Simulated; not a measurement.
System: GaO, space group P-6m2 (No. 187) (cell built by us, not taken from a database).

Input file:
```
crystal:
  lattice:
    - [3.1002226917, 0.0, 0.0]
    - [-1.5501113458, 2.6848716085, 0.0]
    - [0.0, 0.0, 14.3751248006]
  atoms:
    - { symbol: Ga, position: [0.3333333333, 0.6666666667, 0.4129029896] }
    - { symbol: Ga, position: [0.3333333333, 0.6666666667, 0.5870970104] }
    - { symbol: Ga, position: [0.0, 0.0, 0.0870981897] }
    - { symbol: Ga, position: [0.0, 0.0, 0.9129018103] }
    - { symbol: O, position: [0.6666666667, 0.3333333333, 0.1379615476] }
    - { symbol: O, position: [0.6666666667, 0.3333333333, 0.8620384524] }
    - { symbol: O, position: [0.0, 0.0, 0.3620023259] }
    - { symbol: O, position: [0.0, 0.0, 0.6379976741] }
basis:
  ecutwfc: 420
kpoints:
  mp_grid: { grid: [12, 12, 2] }
hamiltonian:
  xc: pbe
scf:
  occupations: { method: fixed }
output:
  eigenvalues: true
phonons:
  method: dfpt
  dielectric: true
  rigid_motions: translations
  eigenvectors: true
```

Launched with:
```bash
dft run input.yaml --threads 2 --pin off --max-ram 6144MiB --backend cpu --events-out ev --progress --plain --runs-dir out
```

Calculation: optical phonons of an insulator on the approach to the zone centre along x, y and z with the field of polar modes, imaginary frequencies are negative; plane waves with PAW datasets. Level: PBE, no spin polarisation.

```csv
setting,value
wave cutoff,420 eV
k mesh,12×12×2
occupations,fixed
volume relative to the relaxed cell,0.98
```

What does the calculation give for the polar optical modes, transverse and longitudinal, for each direction of approach to the zone centre?

Along x the polar lines lie at 413.2, 452.2, 591.8 cm⁻¹; along y the polar lines lie at 413.2, 452.2, 591.8 cm⁻¹; along z the polar lines lie at 452.2, 473.1 cm⁻¹ (lines above 2 % of the strongest).

| at | frequency (cm⁻¹) | degeneracy | dipole strength ((D/Å)²/amu) |
| --- | --- | --- | --- |
| x | 12.7 | 1 | 0 |
| x | 12.7 | 1 | 0 |
| x | 17.2 | 1 | 0 |
| x | 74.7 | 2 | 0 |
| x | 75.6 | 2 | 0 |
| x | 196.6 | 1 | 0 |
| x | 197.5 | 1 | 0 |
| x | 413.2 | 1 | 9.96 |
| x | 452.1 | 2 | 0 |
| x | 452.2 | 1 | 42 |
| x | 452.7 | 2 | 0 |
| x | 452.8 | 1 | 0 |
| x | 452.8 | 1 | 0.313 |
| x | 477.3 | 1 | 0 |
| x | 488.7 | 1 | 0 |
| x | 490.6 | 1 | 0 |
| x | 591.8 | 1 | 42.3 |
| y | 12.7 | 1 | 0 |
| y | 12.7 | 1 | 0 |
| y | 17.2 | 1 | 0 |
| y | 74.7 | 2 | 0 |
| y | 75.6 | 2 | 0 |
| y | 196.6 | 1 | 0 |
| y | 197.5 | 1 | 0 |
| y | 413.2 | 1 | 9.96 |
| y | 452.1 | 2 | 0 |
| y | 452.2 | 1 | 42 |
| y | 452.7 | 2 | 0 |
| y | 452.8 | 1 | 0 |
| y | 452.8 | 1 | 0.313 |
| y | 477.3 | 1 | 0 |
| y | 488.7 | 1 | 0 |
| y | 490.6 | 1 | 0 |
| y | 591.8 | 1 | 42.3 |
| z | 12.7 | 2 | 0 |
| z | 17.2 | 1 | 0 |
| z | 74.7 | 2 | 0 |
| z | 75.6 | 2 | 0 |
| z | 196.6 | 1 | 0 |
| z | 197.5 | 1 | 0 |
| z | 452.1 | 2 | 0 |
| z | 452.2 | 2 | 83.9 |
| z | 452.7 | 2 | 0 |
| z | 452.8 | 2 | 0.625 |
| z | 473.1 | 1 | 9.95 |
| z | 477.3 | 1 | 0.005 |
| z | 488.7 | 1 | 0 |
| z | 490.6 | 1 | 0 |

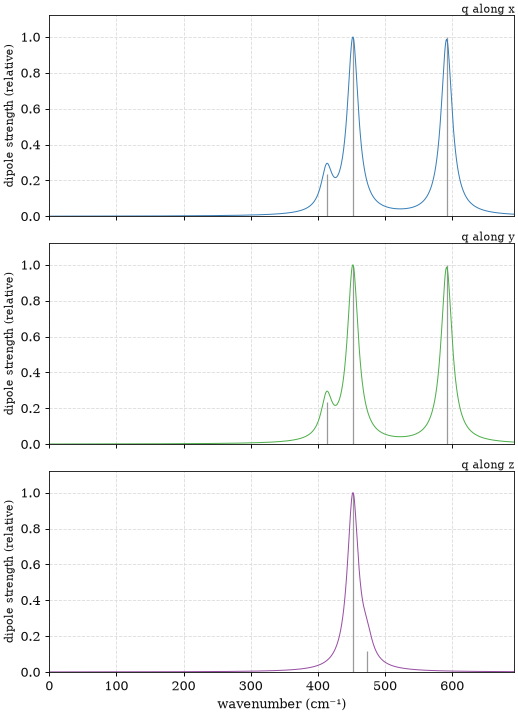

Lines are broadened by Lorentzians of 20 cm⁻¹ full width; each panel is scaled to its strongest line.

Keep in mind: response not fully shown to be converged on the k mesh; weakly bound, no dispersion correction.

Timing: the PBE phonon run behind this took 4.2 min of wall time on 2 threads of Intel Xeon 6975P-C (Granite Rapids), with a peak memory of 2.2 GiB. The host was shared, and the program was a development build.
